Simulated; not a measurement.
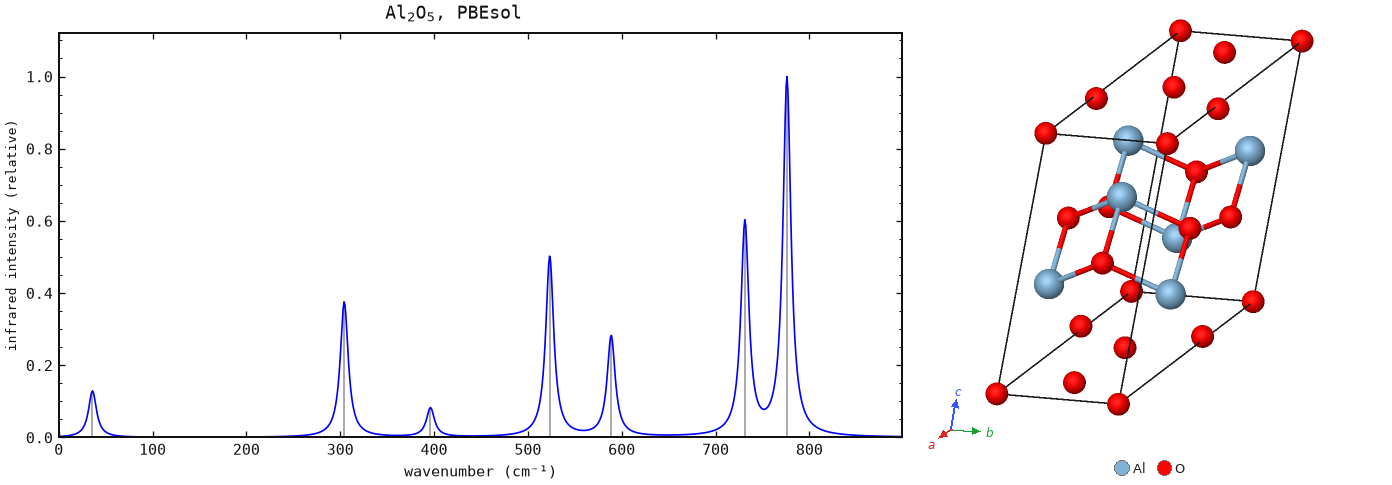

The plot gives the computed infrared spectrum of the zone-centre phonons for Al₂O₅, space group C2/m (No. 12) (cell built by us, not taken from a database). Lines are broadened by Lorentzians of 10 cm⁻¹ full width; the spectrum is scaled to its strongest line. These are zero-field (TO) frequencies; inactive modes don't show. Modes with imaginary frequency are left out of the spectrum. The conventional cell is drawn beside the plot.

Starting cell:
```yaml
crystal:
  lattice:
    - [4.87576, -1.49258, -0.88429]
    - [4.87576, 1.49258, -0.88429]
    - [-5.24900, 0.00000, 6.41616]
  atoms:
    - { symbol: Al, position: [0.41279, 0.41279, 0.68595] }
    - { symbol: Al, position: [0.58721, 0.58721, 0.31405] }
    - { symbol: O, position: [0.63488, 0.63488, 0.01660] }
    - { symbol: O, position: [0.36512, 0.36512, 0.98340] }
    - { symbol: O, position: [0.00000, 0.00000, 0.00000] }
    - { symbol: O, position: [0.12294, 0.12294, 0.45591] }
    - { symbol: O, position: [0.87706, 0.87706, 0.54409] }
```

Computed with an electronic-structure code: infrared-active and silent optical phonons at the zone centre of an insulator with atoms at rest in the given cell, intensity summed over the level, zero macroscopic field, imaginary frequencies are negative; PAW. Level: PBEsol, no spin polarisation.

```tsv
setting	value
wave cutoff	420 eV
k mesh	12×12×8
occupations	fixed
pressure	0 GPa
```

Which are the strongest infrared lines?

The strongest infrared line is at 776.1 cm⁻¹, followed by 731.3 (59 % of it), 523.3 (50 % of it) and 304.3 (38 % of it).

Note: a crossing between the sampled k points may be missed; response not fully shown to be converged on the k mesh.

The computed values:

```tsv
frequency (cm⁻¹)	infrared ((D/Å)²/amu)
-594.5	228
-49.2	0.935
36.0	2.94
116.9	0
304.3	8.57
317.2	0
321.8	0
340.6	0
396.2	1.84
415.6	0
510.4	0
523.3	11.4
585.2	0
588.8	6.38
731.3	13.5
776.1	22.7
797.2	0
826.3	0
```

The PBEsol phonon run behind this took 13 min on 4 threads of Intel Xeon Platinum 8259CL (Skylake/Cascade Lake), with a peak memory of 4.7 GiB. The command was `dft run input.yaml --threads 4 --pin off --max-ram 12288MiB --backend cpu --events-out ev --progress --plain --runs-dir out`. The host was shared with other jobs. The program was a development build.
